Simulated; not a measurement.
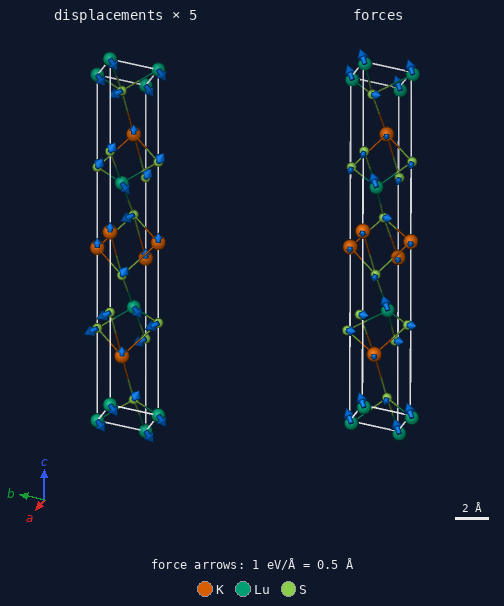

Left: solid KLuS₂ (built on the NaFeO2 type), with blue arrows for the displacements applied to it (without the part that the change of the cell carries along). Right: the displaced structure with the computed forces. Besides, the cell is strained by −0.2 % in a general direction near [3 2 −1], −0.7 % roughly along b, −1.1 % roughly along [3 1 1] (volume −2.0 %). The picture is a ball-and-stick view of the conventional cell (3 times the calculation's cell), seen from a free direction. Lengths and directions refer to the drawn axes.

Method: DFT PBE, scalar-relativistic, plane waves, PAW. Settings: plane-wave cutoff 420 eV; k-point mesh 10 × 10 × 10; occupations gaussian; smearing width 0.05 eV; no spin polarisation.

Describe the distortion and the response.

Answer. Atoms are displaced by up to 0.21 Å (root mean square over those that move 0.18 Å) relative to the cell: K 0.13 Å along [−2 1 1], Lu 0.19 Å roughly along [1 −3 −1]. No relaxation follows. It costs 107 meV per atom. Pressure: 0.0 GPa before, 1.6 GPa after. The principal stresses (compression positive) are 4.8 GPa in a general direction near [3 1 1], 1.6 GPa in a general direction near [−1 3 0], −1.8 GPa roughly along [3 3 −1]. The largest force is 2.2 eV/Å, on the Lu atom, along [2 2 1]. The forces mostly point back along the displacements (cosine −0.79). The gap on the k-mesh: 2.35 eV before, 1.85 eV after. Among the bonded contacts that change: Lu–S 2.720 → 2.502 to 3.012 Å, K–S 3.189 → 2.957 to 3.260 Å. The space group (tolerance 0.01 Å) goes from R-3m (No. 166) to P1 (No. 1).

Wall-clock times with 4 atoms in the input: PBE cell relaxation, 63 s; PBE single point, 77 s. They ran on 2 threads of Arm Neoverse V1. Launch command: `dft run input.yaml --threads 2 --pin off --max-ram 2662MiB --backend cpu --events-out ev --progress --plain --runs-dir out`. The times give a sense of scale, and aren't a controlled comparison. The hosts were shared, and the program was a development build.
